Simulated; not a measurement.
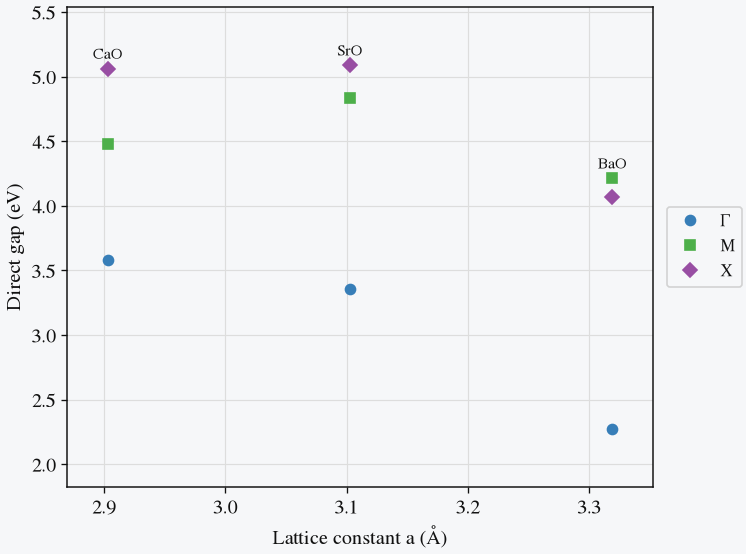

Direct gap at each named k point, for three CsCl-type crystals against the lattice constant, each in a cell relaxed with r2SCAN. All by the program with r2SCAN, without spin-orbit coupling, no moments; potentials: built-in PAW set.

**How does the value at Γ change from Ca to Ba?**

CaO 3.58, SrO 3.35 and BaO 2.27 eV: it falls at each step to the heavier element.

| compound | a (Å) | k mesh | Γ (eV) | M (eV) | X (eV) | smallest gap found (eV) |
| --- | --- | --- | --- | --- | --- | --- |
| CaO | 2.903 | 8×8×8 | 3.58 | 4.47 | 5.06 | 3.28 |
| SrO | 3.103 | 8×8×8 | 3.35 | 4.83 | 5.09 | 3.31 |
| BaO | 3.319 | 8×8×8 | 2.27 | 4.21 | 4.07 | 2.27 |

The PAW data sets were made with another functional. LDA, GGA and most meta-GGA functionals understate gaps. The usual form of CaO is rocksalt. The usual form of SrO is rocksalt. BaO: spin-orbit coupling is left out, which matters for Ba. The usual form of BaO is rocksalt. In CaO and SrO the smallest gap is indirect or lies off these points.

Time and hardware: 3 timed runs behind this (r2SCAN single point; inputs of 2 atoms) took 1.3 to 6.6 s of wall time each, on 2 threads of Arm Neoverse V1 or Arm Neoverse V2 (where recorded). Some hosts were shared with other jobs. The program was a development build.
